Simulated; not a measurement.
# Al5Ga3N8: single-point calculation

Al5Ga3N8 (Cm, 16 atoms in the cell), computed with DFT PBEsol, scalar-relativistic, plane waves, PAW, no spin polarisation.

The structure was built on a prototype by a generator; it need not be a known phase.

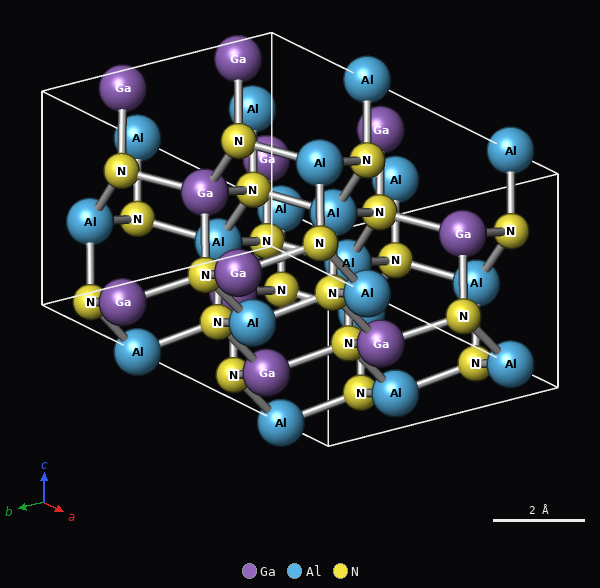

The input geometry (ball-and-stick view of the cell 2 times as large as that of the calculation, set on its symmetry axes, seen at an oblique angle).

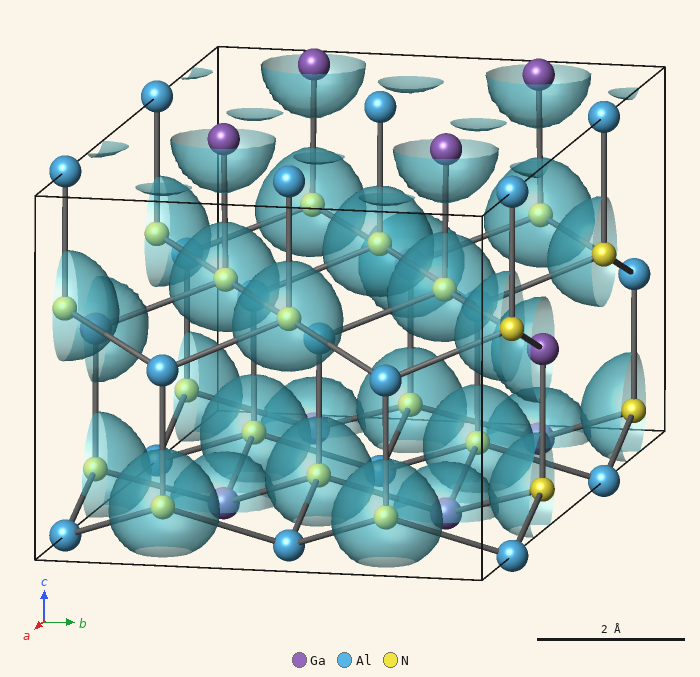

Isosurface of the valence electron density at 1 e/Å³ (cyan), seen slightly off an axis. Sticks mark near contacts. The outline is the cell set on symmetry axes. At this value the density breaks into separate islands; it holds about 60 % of the electrons treated as valence (semicore included). It is pinched off along the Al–N (1.88 Å) and Ga–N (1.93 Å) contacts. On the grid the lowest density along these lines, outside the cores, is 0.58 e/Å³ (Al–N, 1.88 Å) and 0.75 e/Å³ (Ga–N, 1.93 Å). The plotted fields are those of the smooth pseudo-waves, so they aren't physical inside the PAW spheres.

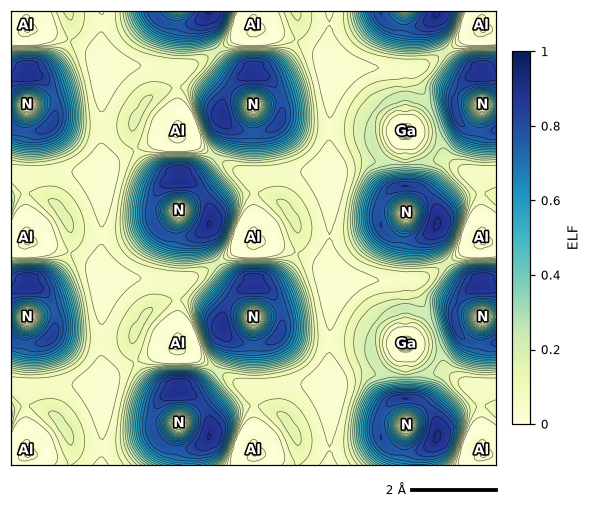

ELF on the (010) plane of the conventional cell. Atoms in the plane: Al, Ga and N. Ga–N (1.95 Å): the ELF is about 0.45 at the midpoint.

These pictures come from the run below.

Input:
```yaml
crystal:
  lattice:
    - [-0.0014430012, -0.0008331171, -5.0689060247]
    - [3.1368704847, 5.434398666, 0.0018002063]
    - [3.1378920567, -5.4349884708, 0.0]
  atoms:
    - { symbol: Ga, position: [-0.0011665615, 0.1652001798, 0.3313124082] }
    - { symbol: Ga, position: [-0.0011665615, 0.1652001798, 0.8338877716] }
    - { symbol: Al, position: [-3.45465e-05, 0.6672093499, 0.333604675] }
    - { symbol: Al, position: [-0.0003493759, 0.6689294519, 0.834464726] }
    - { symbol: Ga, position: [0.4990435769, 0.3350319095, 0.6675159547] }
    - { symbol: Al, position: [0.5000651375, 0.3355262969, 0.1677631485] }
    - { symbol: Al, position: [0.5002337959, 0.8314910624, 0.6653480318] }
    - { symbol: Al, position: [0.5002337959, 0.8314910624, 0.1661430306] }
    - { symbol: "N", position: [0.6134880633, 0.1629775432, 0.3263747209] }
    - { symbol: "N", position: [0.6134880633, 0.1629775432, 0.8366028223] }
    - { symbol: "N", position: [0.6226921529, 0.6671763207, 0.3335881604] }
    - { symbol: "N", position: [0.6246105434, 0.6744702905, 0.8372351453] }
    - { symbol: "N", position: [0.1147659583, 0.3398643471, 0.6699321736] }
    - { symbol: "N", position: [0.1259436724, 0.3406399046, 0.1703199523] }
    - { symbol: "N", position: [0.1240761429, 0.8259072791, 0.6626518608] }
    - { symbol: "N", position: [0.1240761429, 0.8259072791, 0.1632554183] }
basis:
  ecutwfc: 420
kpoints:
  mp_grid: { grid: [6, 4, 4] }
  band_path: { path: [[0.0, 0.0, 0.0], [0.05, 0.0, 0.0]], npoints: 1 }
hamiltonian:
  xc: pbesol
scf:
  occupations: { method: gaussian, width: 0.02 }
  n_extra_bands: 11
output:
  forces: true
  stress: true
  eigenvalues: true
  write_density: true
  write_potential: true
  elf: true
  volumetric_format: npy
```

Launch command:
```bash
dft run input.yaml --threads 4 --pin off --max-ram 10240MiB --backend cpu --events-out ev --progress --plain --runs-dir out
```

Output:
```
scf.n_extra_bands = 11 over 47 filled bands (N_el = 94.0): the run solves 58 bands
Engine: dft, x86_64-unknown-linux-gnu
Pseudopotentials: kind: paw
Pseudopotential: Ga, paw, valence charge 13, recommended cutoff 420 eV (normal), Ga.paw
Pseudopotential: Al, paw, valence charge 3, recommended cutoff 420 eV (normal), Al.paw
Pseudopotential: N, paw, valence charge 5, recommended cutoff 420 eV (normal), N.paw
Functional definition: PBEsol
  exchange = pbesol_x
  correlation = pbesol_c
Crystal: 16 atoms, lattice volume = 172.857 Å³
Basis set: ecut = 420 eV, 3401 PW (Γ), exchange–correlation on 72×90×90 points (8 copies of the dense FFT grid, shifted against one another)
Bands: 58, of which v1, the nominal top of the filled ones, is band 47 counted from 1 (46 counted from 0)
Symmetry: 2 space group operations
Space group: Cm (ITA 8), of the structure as read, at distance tolerance 5.6e-5 Å
k-points: 34 of 96 (time reversal used)
Non-local potential: Ga, projectors of the file, l = 0: 2, l = 1: 2, l = 2: 3, l = 3: 1
Non-local potential: Al, projectors of the file, l = 0: 2, l = 1: 2, l = 2: 1
Non-local potential: N, projectors of the file, l = 0: 2, l = 1: 2, l = 2: 1
PAW form: soft (Blöchl's): semilocal exchange-correlation on the pseudo side does not see the compensation charge
PAW frozen core: Ga, regenerated for the run's functional, and the local potential with it (the file was generated under x = pbe(κ = 0.804, μ = 0.2195149727645171), c = pbe(β = 0.06672455060314922))
PAW frozen core: Al, regenerated for the run's functional, and the local potential with it (the file was generated under x = pbe(κ = 0.804, μ = 0.2195149727645171), c = pbe(β = 0.06672455060314922))
PAW frozen core: N, regenerated for the run's functional, and the local potential with it (the file was generated under x = pbe(κ = 0.804, μ = 0.2195149727645171), c = pbe(β = 0.06672455060314922))
PAW one-centre angular grid: Ga, 590 points (default); XC on 64 Gauss nodes
PAW one-centre angular grid: Al, 110 points (default); XC on 64 Gauss nodes
PAW one-centre angular grid: N, 110 points (default); XC on 64 Gauss nodes
Initial density: superposition of atomic densities (neutral atoms: chi_scale 0, normalization atom), corrected by the library's trained network
Initial wavefunctions: pseudopotential atomic-orbital guess
Functional: x = pbesol(κ = 0.804, μ = 0.12345679012345678), c = pbesol(β = 0.046)
SCF iter   1: F=—  HF=-16898.328205 eV  |F-HF|=—  |Δ(HF+E_count)|=         —  Δρ=1.14e-2  dr2=2.32e-1  ethr=1.77e-3  ⟨swp⟩=7.1  Hψ=8771  notcnv=0  defer=11
preconditioner: auto → Resta (q_TF=auto, 2.465 Å⁻¹)  ε∞=4.7  [insulator: Δε(μ)=3.124 eV  Ē_g=14.295 eV  σ=0.020 eV  W_gap=1.00  n_scr=44 (ndim 8)  ℏωp=27.4 eV  f_vac=0.000  D(μ)=0.00/eV (n_scr^D=0)  ε∞_Penn≈4.7]
SCF iter   2: F=—  HF=-16898.261554 eV  |F-HF|=—  |Δ(HF+E_count)|=   6.67e-2  Δρ=1.83e-3  dr2=6.76e-3  ethr=2.47e-4  ⟨swp⟩=2.1  Hψ=3274  notcnv=0  defer=138
SCF iter   3: F=—  HF=-16898.260354 eV  |F-HF|=—  |Δ(HF+E_count)|=   1.20e-3  Δρ=9.33e-4  dr2=1.70e-3  ethr=7.19e-6  ⟨swp⟩=2.4  Hψ=2719  notcnv=0  defer=138
SCF iter   4: F=—  HF=-16898.260027 eV  |F-HF|=—  |Δ(HF+E_count)|=   3.27e-4  Δρ=1.75e-4  dr2=5.95e-5  ethr=1.80e-6  ⟨swp⟩=2.0  Hψ=2644  notcnv=0  defer=138
SCF iter   5: F=—  HF=-16898.259557 eV  |F-HF|=—  |Δ(HF+E_count)|=   4.70e-4  Δρ=1.05e-4  dr2=1.53e-5  ethr=6.33e-8  ⟨swp⟩=2.0  Hψ=3423  notcnv=0  defer=138
SCF iter   6: F=—  HF=-16898.259554 eV  |F-HF|=—  |Δ(HF+E_count)|=   2.85e-6  Δρ=3.79e-5  dr2=2.68e-6  ethr=1.63e-8  ⟨swp⟩=2.9  Hψ=4048  notcnv=0  defer=138
SCF iter   7: F=—  HF=-16898.259554 eV  |F-HF|=—  |Δ(HF+E_count)|=   3.84e-7  Δρ=1.13e-5  dr2=2.03e-7  ethr=2.85e-9  ⟨swp⟩=3.0  Hψ=3432  notcnv=0  defer=138
SCF iter   8: F=-16898.259554 eV  HF=-16898.259554 eV  |F-HF|=7.39e-10  |Δ(HF+E_count)|=   2.58e-8  Δρ=2.24e-6  dr2=8.30e-9  ethr=1.06e-10  ⟨swp⟩=14.2  Hψ=12913  notcnv=0
SCF 1 converged in 8 iterations: F = -16898.259554 eV  dr2 = 8.30e-9
  greatest PAW one-centre occupation: 0.995 electrons in one spin orbital (limit 2), on the Ga atom at site 4 (counted from 0), in its partial waves of l = 2
NSCF: frozen V_eff on 2 k-points
SCF converged after 8 iterations
Free energy (F): -16898.259554 eV
Harris-Foulkes:  -16898.259554 eV  (|F-HF|=7.39e-10)
Internal energy: -16898.259554 eV  (E = F + TS)
E sigma→0 (E₀):  -16898.259554 eV
Fermi energy:    9.611984 eV
--- Per-component energies (eV) ---
  E_band       = 17.696576
  E_kinetic    = 1533.721014
  E_local      = -8380.230079  (includes V_loc(G=0)·N_el)
  E_nonlocal   = 1705.034504
  E_hartree    = 3763.231000
  E_xc         = -886.457159
  E_vxc        = -938.866194  (∫ρ·V_xc dr)
  E_paw        = -9116.974382  (= ΣΔE_a)
  E_vpaw       = -1428.422959  (= ΣTr[D̂ρ^β])
  E_aug_tail   = 0.000539  (compensation charges beyond the density's cutoff)
  E_ewald      = -5519.494410
  E_core_change = 2.909419  (= ΣΔE_core)
  E_smearing   = -0.000000  (= −TS)
  E_closure    = -0.000000  (closes the sum)
  Σ components = -16898.259554   (vs F -16898.259554, Δ=0.00e0)
--- Forces (eV/Å), atoms counted from 1 ---
  atom   1  Ga     0.00019657    -0.00025551    -0.00041980
  atom   2  Ga    -0.00012299     0.00029798    -0.00041980
  atom   3  Al     0.00047935     0.00027675     0.00146306
  atom   4  Al    -0.00034266    -0.00019784     0.00043067
  atom   5  Ga     0.00009815     0.00005667    -0.00235034
  atom   6  Al    -0.00113377    -0.00065458     0.00129931
  atom   7  Al    -0.00054085     0.00028525     0.00054360
  atom   8  Al    -0.00002339    -0.00061102     0.00054360
  atom   9  N      0.00085686     0.00008166     0.00082847
  atom  10  N      0.00049916     0.00070123     0.00082847
  atom  11  N      0.00102670     0.00059277    -0.00117729
  atom  12  N     -0.00091826    -0.00053016    -0.00000248
  atom  13  N     -0.00013906    -0.00008028     0.00185351
  atom  14  N     -0.00049258    -0.00028439    -0.00149006
  atom  15  N      0.00022809     0.00025029    -0.00095555
  atom  16  N      0.00033080     0.00007239    -0.00095555
  max |Σ_I F_I| component: 1.98e-5 eV/Å
--- Stress (GPa, compression-positive) ---
        0.001546      -0.000360      -0.001101
       -0.000360       0.001962      -0.000636
       -0.001097      -0.000633       0.004642
  P = ⅓ Tr σ = 0.0027 GPa (0.027 kbar)
--- Band table (eV; the first three rows and the last of 34) ---
  k-point 0: bands = ["-7.4368", "-6.4583", "-6.1799", "-6.1528", "-6.1273", "-5.6754", "-5.6743", "-5.0085", "-4.9723", "-4.9708", "-4.9043", "-4.8959", "-4.8691", "-4.8454", "-4.8156", "-4.7881", "-4.7426", "-4.2751", "-4.2623", "-4.0548", "-3.6213", "-3.6075", "-3.3590", "1.4614", "2.0225", "2.1887", "2.3282", "3.3070", "3.3689", "3.6700", "4.3512", "4.3546", "4.4716", "5.6973", "5.7036", "5.7127", "6.0071", "6.0213", "6.0706", "7.0893", "7.1063", "7.1802", "7.2514", "7.3016", "7.9240", "7.9863", "8.0164", "11.2076", "13.0307", "13.1577", "13.5541", "13.6847", "13.7925", "13.8109", "13.8537", "14.9437", "15.0526", "15.6911"]
  k-point 1: bands = ["-7.2608", "-6.4991", "-6.2535", "-6.1755", "-6.0801", "-5.7924", "-5.6340", "-5.1050", "-4.9722", "-4.9513", "-4.9075", "-4.8882", "-4.8563", "-4.8363", "-4.8163", "-4.7918", "-4.7532", "-4.4955", "-4.2963", "-4.0380", "-3.7514", "-3.4866", "-3.2316", "1.7049", "2.3569", "2.5406", "2.7501", "3.3824", "3.6203", "3.8076", "4.0684", "4.3122", "4.3861", "5.1226", "5.1713", "5.8775", "6.1495", "6.2128", "6.2531", "6.6149", "6.6575", "6.7937", "6.8780", "7.0743", "7.3530", "7.8653", "7.8866", "12.0911", "13.4371", "13.6981", "13.8275", "14.0026", "14.1730", "14.4125", "14.5713", "14.9865", "15.5855", "15.9623"]
  k-point 2: bands = ["-6.8612", "-6.7833", "-6.3305", "-6.1837", "-6.0384", "-5.8915", "-5.6183", "-5.1785", "-4.9514", "-4.9424", "-4.9117", "-4.8888", "-4.8428", "-4.8347", "-4.8102", "-4.7919", "-4.7719", "-4.6739", "-4.3356", "-3.9851", "-3.7961", "-3.4145", "-3.2135", "2.2803", "2.4706", "3.1429", "3.2263", "3.3074", "3.5178", "4.1453", "4.2212", "4.2746", "4.4451", "4.7588", "4.8635", "5.3818", "5.5363", "6.1057", "6.1410", "6.2733", "6.3807", "6.4011", "6.4127", "7.4379", "7.5223", "7.5412", "7.6883", "13.1726", "13.3270", "13.6721", "13.8108", "14.5229", "14.8693", "15.5728", "15.7020", "15.7524", "15.8460", "16.3574"]
  k-point 33: bands = ["-6.5653", "-6.4018", "-6.2383", "-6.0647", "-6.0595", "-5.9839", "-5.6997", "-5.3009", "-4.9694", "-4.9476", "-4.9313", "-4.8835", "-4.8450", "-4.8349", "-4.7944", "-4.7659", "-4.7475", "-4.5728", "-4.4128", "-4.2421", "-4.1630", "-3.8478", "-3.5786", "2.2045", "2.5292", "2.9721", "2.9995", "3.2914", "3.7117", "4.1248", "4.1735", "4.7612", "4.8229", "4.9604", "4.9812", "6.1440", "6.2003", "6.2511", "6.4135", "6.6971", "6.7052", "6.7390", "6.7695", "6.8931", "6.9577", "7.0059", "7.1917", "13.7258", "13.8239", "14.1231", "14.1501", "14.2537", "14.3937", "14.4245", "14.4485", "15.9300", "16.0173", "16.1446"]
```

Summary:

```csv
quantity,value
outcome,converged
space group (tolerance 0.01 Å),Cm (8)
electrons treated,94
free energy,−16898.2596 eV
Fermi energy,9.612 eV
gap on the k-point mesh,3.19 eV
gap on the band path,3.19 eV
pressure,0.00 GPa
largest force (length of the vector),0.002 eV/Å
hardware,"4 threads of Intel Xeon @ 2.70GHz, 189 GiB of memory available, shared host"
wall time,19 s (CPU time 69 s)
peak memory,0.69 GiB
```
